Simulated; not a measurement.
Band-structure calculation of K2MgCl4 (part 2 of 2)

Continued. System: K2MgCl4 (7 atoms in the cell). Method: DFT, r2SCAN+rVV10, plane waves, PAW, no spin polarisation; cutoff 500 eV, 8×8×4 k-mesh, Fermi–Dirac smearing of 0.03 eV. The structure was built on a prototype by a generator; it need not be a known phase. The geometry comes from this level: r2scan-rvv10.

Geometry of the input (Å; fractional positions):
```
6.1782  -1.9225  -0.5183
6.1782  1.9225  -0.5183
-3.0445  0.0000  7.5405
K  0.3425  0.3425  0.3273
K  0.6575  0.6575  0.6727
Mg 0.0000  0.0000  0.0000
Cl 0.0585  0.0585  0.3338
Cl 0.9415  0.9415  0.6662
Cl 0.3527  0.3527  -0.0518
Cl 0.6473  0.6473  1.0518
```

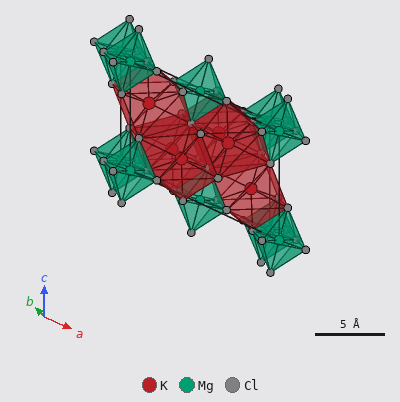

Fig. 1: The structure as given in the input (polyhedral view of the cell 2 times as large as that of the calculation, set on its symmetry axes, seen slightly off an axis; polyhedra are completed across the faces of the cell).

**What the program printed, continued**
```
  k-point 1: bands = ["-74.2963", "-39.4206", "-39.3938", "-39.3784", "-26.5714", "-26.5528", "-11.9901", "-11.3961", "-11.2388", "-11.0570", "-9.3455", "-9.2443", "-9.2365", "-9.2175", "-9.2145", "-9.1400", "-0.9861", "-0.0660", "0.4404", "0.6609", "0.7811", "0.8985", "1.1441", "1.4090", "1.7166", "1.8876", "2.0459", "2.0779", "8.2540", "9.0978", "9.5284", "9.8279", "10.5539"]
  k-point 2: bands = ["-74.2963", "-39.4206", "-39.3938", "-39.3784", "-26.5709", "-26.5533", "-12.0075", "-11.3984", "-11.2502", "-11.0025", "-9.3214", "-9.2702", "-9.2528", "-9.2378", "-9.2132", "-9.1347", "-0.8671", "-0.0866", "0.4643", "0.7787", "0.7931", "0.8954", "0.9901", "1.1934", "1.8651", "1.8733", "1.9237", "2.0877", "8.9580", "8.9942", "9.4152", "9.5603", "10.5689"]
  k-point 77: bands = ["-74.2963", "-39.4206", "-39.3938", "-39.3784", "-26.5705", "-26.5536", "-11.8177", "-11.6609", "-11.2561", "-11.0330", "-9.2844", "-9.2387", "-9.2130", "-9.2035", "-9.1746", "-9.1666", "-0.6393", "-0.2892", "0.3754", "0.5700", "0.7244", "1.0902", "1.1698", "1.2603", "1.5717", "1.8540", "1.9904", "2.1009", "9.0876", "9.5729", "9.5949", "9.8395", "10.0204"]
```

**File bands.tsv**
```
# k_distance	band_0	band_1	band_2	band_3	band_4	band_5	band_6	band_7	band_8	band_9	band_10	band_11	band_12	band_13	band_14	band_15	band_16	band_17	band_18	band_19	band_20	band_21	band_22	band_23	band_24	band_25	band_26	band_27	band_28	band_29	band_30	band_31	band_32
# fermi_ev = 5.028613
# lock_threshold_ev = 1e-6
# [0, 0, 0] at k_distance = 0.000000
# [-0.2801639339, 0.2801639339, 0] at k_distance = 0.915621
# [-0.7198360661, -0.2801639339, 0] at k_distance = 1.516496
# [-0.5, -0.5, 0] at k_distance = 2.234956
# [-0.5, -0.5, 0.5] at k_distance = 2.667706
# [-0.7405608202, -0.2594391798, 0.5] at k_distance = 3.453898
# [-0.2594391798, 0.2594391798, 0.5] at k_distance = 4.024848
# [0, 0, 0.5] at k_distance = 4.872738
# [-0.5, 0, 0.5] at k_distance = 5.737666
# levels_relative_to = fermi_ev
# free_energy_ev = -9356.459829
# largest_residual_norms_ev = 5.310e-4 6.419e-4 6.407e-4 6.344e-4 1.325e-3 1.383e-3 1.272e-3 8.469e-4 9.980e-4 1.001e-3 7.702e-4 9.615e-4 7.048e-4 5.730e-4 6.797e-4 1.018e-3 1.758e-3 1.911e-3 2.125e-3 1.952e-3 2.187e-3 1.767e-3 1.916e-3 1.986e-3 1.718e-3 1.972e-3 1.782e-3 2.001e-3 7.744e-4 7.525e-4 1.044e-3 9.950e-4 1.190e-3
0.000000	-79.324882	-44.449169	-44.422459	-44.407018	-31.600442	-31.580988	-17.000398	-16.422908	-16.237128	-16.158650	-14.394799	-14.263513	-14.244713	-14.227058	-14.213668	-14.195385	-6.111276	-5.125239	-4.630003	-4.283817	-4.257608	-4.129090	-3.871913	-3.443539	-3.378491	-3.113390	-2.965290	-2.919844	2.823721	4.186957	4.536620	4.835630	5.285628
0.915621	-79.324836	-44.448826	-44.424540	-44.406900	-31.580624	-31.564801	-16.610222	-16.432147	-16.221667	-15.995370	-14.444565	-14.444563	-14.335144	-14.275504	-14.250545	-14.233393	-6.272457	-5.411630	-5.194443	-4.804707	-4.186038	-4.156999	-3.982748	-3.947388	-3.780867	-3.670152	-3.416073	-3.260068	4.470402	4.567908	5.263104	5.986428	6.072088
1.516496	-79.324836	-44.448826	-44.424540	-44.406900	-31.580624	-31.564801	-16.610222	-16.432147	-16.221667	-15.995370	-14.444565	-14.444563	-14.335144	-14.275504	-14.250545	-14.233393	-6.272457	-5.411630	-5.194443	-4.804707	-4.186038	-4.156999	-3.982748	-3.947388	-3.780867	-3.670152	-3.416073	-3.260068	4.470402	4.567908	5.263104	5.986428	6.072088
2.234956	-79.324876	-44.449170	-44.422458	-44.407019	-31.598184	-31.583082	-16.876511	-16.673360	-16.209023	-16.115279	-14.314394	-14.277854	-14.270243	-14.238698	-14.236055	-14.128056	-5.592614	-5.042202	-4.884478	-4.437443	-4.284839	-4.021330	-3.898534	-3.859152	-3.316242	-3.207019	-3.078609	-3.065033	3.724164	4.686776	5.044493	5.248534	5.266004
2.667706	-79.324884	-44.449170	-44.422458	-44.407019	-31.599107	-31.582174	-16.846344	-16.689517	-16.284748	-16.061610	-14.312972	-14.267272	-14.241632	-14.232070	-14.203229	-14.195179	-5.667903	-5.317790	-4.653176	-4.458640	-4.304186	-3.938455	-3.858804	-3.768318	-3.456943	-3.174611	-3.038193	-2.927696	4.059033	4.544335	4.566325	4.810892	4.991790
3.453898	-79.324838	-44.448815	-44.424609	-44.406896	-31.580211	-31.564036	-16.621744	-16.425735	-16.173825	-16.008312	-14.457108	-14.440586	-14.355300	-14.279401	-14.246650	-14.232796	-6.147706	-5.518273	-5.229823	-4.920470	-4.616071	-4.070126	-3.865705	-3.742817	-3.691359	-3.572243	-3.461460	-3.331666	4.836102	5.033199	5.276849	5.468615	5.843547
4.024848	-79.324838	-44.448815	-44.424609	-44.406896	-31.580211	-31.564036	-16.621744	-16.425735	-16.173825	-16.008312	-14.457108	-14.440586	-14.355300	-14.279401	-14.246650	-14.232796	-6.147706	-5.518273	-5.229823	-4.920470	-4.616071	-4.070126	-3.865705	-3.742817	-3.691359	-3.572243	-3.461460	-3.331666	4.836102	5.033199	5.276849	5.468615	5.843547
4.872738	-79.324878	-44.449170	-44.422459	-44.407020	-31.599518	-31.581904	-17.036097	-16.427004	-16.278784	-16.031131	-14.350050	-14.298765	-14.281430	-14.266435	-14.241803	-14.163264	-5.895676	-5.115261	-4.564291	-4.249917	-4.235486	-4.133237	-4.038527	-3.835163	-3.163512	-3.155337	-3.104893	-2.940931	3.929427	3.965601	4.386583	4.531710	5.540252
5.737666	-79.324834	-44.448813	-44.424616	-44.406896	-31.580151	-31.563958	-16.633715	-16.402431	-16.181847	-16.007631	-14.449602	-14.438703	-14.371891	-14.265673	-14.245274	-14.244699	-6.117767	-5.648442	-5.109520	-4.974164	-4.582200	-4.021221	-3.932522	-3.740517	-3.725206	-3.608100	-3.438463	-3.268781	4.670646	5.180737	5.234898	5.807817	5.827045
```

**File v_z.tsv**
```
# z_ang	v_es[eV]	v_tot[eV]
# format = dft-planar-average/11
# xc	r2scan
# density_cutoff_ev	2500
# datasets	K=:simpson_from_first_knot:soft:shift=0	Mg=:simpson_from_first_knot:soft:shift=0	Cl=:simpson_from_first_knot:soft:shift=0
# lattice	6.178155721	-1.922543229	-0.518290793
# lattice	6.178155721	1.922543229	-0.518290793
# lattice	-3.044455899	0.000000000	7.540508734
# sites	7
# site	19	3.235703737	0.000000000	2.112680836
# site	19	6.076151807	0.000000000	4.391246311
# site	12	0.000000000	0.000000000	0.000000000
# site	17	-0.293711577	0.000000000	2.456490882
# site	17	9.605567121	0.000000000	4.047436266
# site	17	4.515348333	0.000000000	-0.755943589
# site	17	4.796507211	0.000000000	7.259870737
0.000000	-3.934609e0	-1.546710e1
0.112943	-3.692844e0	-1.515233e1
0.225886	-3.006285e0	-1.428462e1
0.338830	-1.987083e0	-1.296572e1
0.451773	-7.974006e-1	-1.135662e1
0.564716	4.016566e-1	-9.666691e0
0.677659	1.529559e0	-8.010000e0
0.790603	2.584453e0	-6.488583e0
0.903546	3.575863e0	-5.060085e0
1.016489	4.513979e0	-3.648945e0
1.129432	5.376250e0	-2.399005e0
1.242375	6.089255e0	-1.434113e0
1.355319	6.560716e0	-8.354918e-1
1.468262	6.749743e0	-6.583957e-1
1.581205	6.675917e0	-8.590293e-1
1.694148	6.332394e0	-1.439050e0
1.807091	5.668946e0	-2.424179e0
1.920035	4.685950e0	-3.787223e0
2.032978	3.492924e0	-5.419122e0
2.145921	2.249693e0	-7.124963e0
2.258864	1.100242e0	-8.710066e0
2.371808	1.439569e-1	-1.003419e1
2.484751	-5.605436e-1	-1.101250e1
2.597694	-9.793680e-1	-1.158401e1
2.710637	-1.092279e0	-1.172097e1
2.823580	-8.933900e-1	-1.143831e1
2.936524	-3.931130e-1	-1.074112e1
3.049467	3.829352e-1	-9.642078e0
3.162410	1.393742e0	-8.171736e0
3.275353	2.571791e0	-6.430529e0
3.388296	3.810722e0	-4.597129e0
3.501240	4.968272e0	-2.825676e0
3.614183	5.902390e0	-1.295825e0
3.727126	6.536260e0	-1.487480e-1
3.840069	6.911305e0	6.317298e-1
3.953013	7.112426e0	1.059711e0
4.065956	7.176544e0	1.178618e0
4.178899	7.112426e0	1.059711e0
4.291842	6.911305e0	6.317298e-1
4.404785	6.536260e0	-1.487480e-1
4.517729	5.902390e0	-1.295825e0
4.630672	4.968272e0	-2.825676e0
4.743615	3.810722e0	-4.597129e0
4.856558	2.571791e0	-6.430529e0
4.969501	1.393742e0	-8.171736e0
5.082445	3.829352e-1	-9.642078e0
5.195388	-3.931130e-1	-1.074112e1
5.308331	-8.933900e-1	-1.143831e1
5.421274	-1.092279e0	-1.172097e1
5.534218	-9.793680e-1	-1.158401e1
5.647161	-5.605436e-1	-1.101250e1
5.760104	1.439569e-1	-1.003419e1
5.873047	1.100242e0	-8.710066e0
5.985990	2.249693e0	-7.124963e0
6.098934	3.492924e0	-5.419122e0
6.211877	4.685950e0	-3.787223e0
6.324820	5.668946e0	-2.424179e0
6.437763	6.332394e0	-1.439050e0
6.550706	6.675917e0	-8.590293e-1
6.663650	6.749743e0	-6.583957e-1
6.776593	6.560716e0	-8.354918e-1
6.889536	6.089255e0	-1.434113e0
7.002479	5.376250e0	-2.399005e0
7.115423	4.513979e0	-3.648945e0
7.228366	3.575863e0	-5.060085e0
7.341309	2.584453e0	-6.488583e0
7.454252	1.529559e0	-8.010000e0
7.567195	4.016566e-1	-9.666691e0
7.680139	-7.974006e-1	-1.135662e1
7.793082	-1.987083e0	-1.296572e1
7.906025	-3.006285e0	-1.428462e1
8.018968	-3.692844e0	-1.515233e1
```

**Summary**

| quantity | value |
| --- | --- |
| outcome | converged |
| space group (tolerance 0.01 Å) | C2/m (12) |
| electrons treated | 56 |
| free energy | −9356.4598 eV |
| Fermi energy | 5.029 eV |
| gap on the k-point mesh | 5.73 eV |
| pressure | 0.01 GPa |
| largest force (length of the vector) | 0.009 eV/Å |
| hardware | 4 threads of Arm Neoverse V1, 24 GiB of memory available, shared host |
| wall time | 28 s (CPU time 1.8 min) |
| peak memory | 1.7 GiB |
